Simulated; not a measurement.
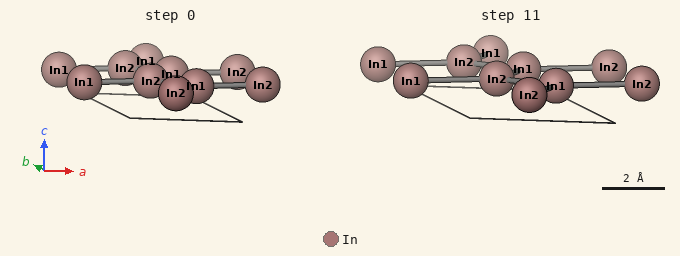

The structure of a free-standing layer of In (a generated structure, set up in P6/mmm) (coarse preliminary run) before (left) and after (right) a relaxation, at one scale.

The picture is a ball-and-stick view of the 1 × 2 repeat of the cell, outlined in the plane, without the vacuum, seen slightly off an axis.

Method: DFT PBE, scalar-relativistic, plane waves, PAW. Set-up: plane-wave cutoff 420 eV; k-point mesh 6 × 6 × 1; occupations gaussian; smearing width 0.1 eV; no spin polarisation; cell and atoms relaxed; force threshold 0.04 eV/Å; at most 70 steps.

What changed between the two?

Over 9 accepted moves (11 points after the start) the energy falls by 2681 meV per atom. All forces vanish by symmetry, so only the cell relaxes. At 2 points the geometry stayed and the basis and grid were re-selected for the new cell (energy shift of 86.1 meV per atom at most each time). The atoms keep their places relative to the cell and the layer's centre (all moves are under 0.005 Å). In the plane the drawn cell goes a 3.851 → 4.989 Å (+29.5 %), b 7.703 → 9.978 Å (+29.5 %). Some distances before and after: In1–In2 2.224 → 2.880 Å. The program noted that it reset the height of the cell. Cost: 60 s on 1 thread of Intel(R) Xeon(R) Platinum 8259CL CPU @ 2.50GHz (Skylake/Cascade Lake), with other jobs on the host, peak memory 0.62 GiB.
